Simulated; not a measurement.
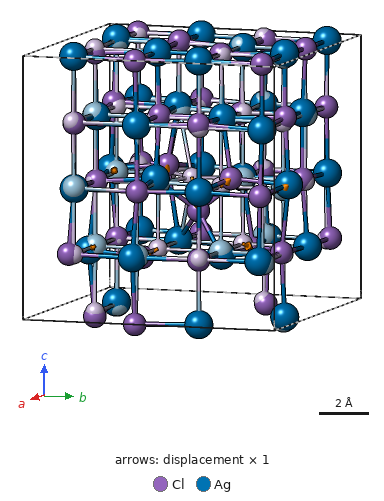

A relaxation of a defect cell of composition Cl33Ag32 (cell charge +1). The starting structure is drawn faded, the final one solid; orange arrows show the displacements, at their true length.

Style: ball-and-stick. Shown: the cell of the calculation (origin shifted), slightly off an axis.

Level of theory: DFT, PBEsol, PAW, plane waves. Settings: plane-wave cutoff 420 eV; k-point mesh 1 × 1 × 1; mesh shifted by (0.25, 0.25, 0.25); collinear spin; atoms relaxed in a fixed cell; force threshold 0.03 eV/Å; at most 80 steps.

Atoms of which element are displaced furthest, and by how much?

Chlorine: up to 1.52 Å, against 0.45 Å for silver.

What did the optimiser do to the structure, and how much energy did it gain?

The energy falls by 3.759 eV per cell of the calculation in 14 geometry steps. Largest force component: 4.3 eV/Å at the start, 0.024 eV/Å at the end. The largest move is that of a Cl atom, 1.52 Å along [1 1 −2]. Largest moves by element: Cl 1.52 Å, Ag 0.45 Å. The lattice vectors keep their values. Near-neighbour distances that change, for instance: Ag–Cl 2.928 → 4.593 Å, Ag–Cl 3.878 → 2.464 Å, Cl–Cl 2.269 → 3.062 Å, Cl–Cl 2.692 → 3.415 Å. New near contacts form, among them: Ag–Cl (3.88 → 2.46 Å). Near contacts open, among them: Ag–Cl (2.93 → 4.59 Å). Bond angles that change, for instance: Cl–Ag–Cl 157.2° → 119.4°, Cl–Ag–Cl 157.6° → 121.3°, Cl–Ag–Cl 157.7° → 125.0°. The program noted that the starting moments weren't kept.

Limits of the set-up: the cell is charged, on a uniform background, and energies carry no finite-size correction.

Run time: the PBEsol relaxation behind this (65 atoms in its input) took 21 s on one NVIDIA GB200 GPU, with 8 threads of Arm Neoverse V2. The command was `dft run in.yaml --threads 8 --pin off --max-ram 118750MiB --runs-dir r --events-out ev --progress --plain --backend cuda --devices 0, --max-vram 170GiB`. The host was shared, so the time is rough. The program was a development build.
